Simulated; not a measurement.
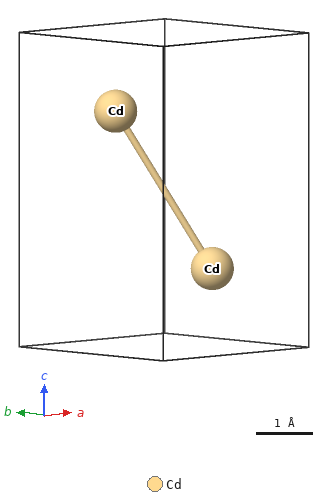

Normal modes of solid Cd (a generated structure), space group P6₃/mmc (No. 194), at the zone centre. A ball-and-stick model of the conventional cell, seen from a free direction. Lengths and directions refer to the drawn axes.

All numbers below come from DFT PBE, scalar-relativistic, plane waves, PAW.

Input file:
```yaml
crystal:
  lattice:
    - [1.5150327395, -2.6241144841, 0.0]
    - [1.5150327395, 2.6241144841, 0.0]
    - [0.0, 0.0, 5.7709359386]
  atoms:
    - { symbol: Cd, position: [0.3333331537, 0.6666668463, 0.25] }
    - { symbol: Cd, position: [0.6666668463, 0.3333331537, 0.75] }
basis:
  ecutwfc: 420
kpoints:
  mp_grid: { grid: [24, 24, 10] }
hamiltonian:
  xc: pbe
scf:
  occupations: { method: fermi_dirac, width: 0.15 }
output:
  eigenvalues: true
phonons:
  method: dfpt
  eigenvectors: true
```

Command:
```bash
dft run input.yaml --threads 1 --pin off --max-ram 2560MiB --backend cpu --events-out ev --progress --plain --runs-dir out
```

The frequencies depend somewhat on the k-mesh and the smearing.

List the optical modes.

The calculation's cell holds 2 atoms, so there are 3 optical modes, in 2 levels. The optical modes span E₂g + B₁g. No level is unstable.

```json
{"level": "1", "symmetry": "E₂g", "frequency (cm⁻¹)": "30", "activity": "Raman-active"}
{"level": "2", "symmetry": "B₁g", "frequency (cm⁻¹)": "86", "activity": "silent"}
```

The displacement patterns (one member of each degenerate set):

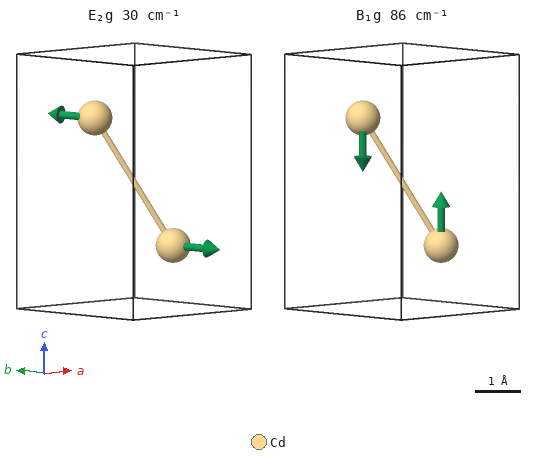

Cost: the PBE phonon run behind this needed 6.8 min of wall time on one thread of Arm Neoverse V1, with a peak memory of 2 GiB. The host was shared, and the program was a development build.
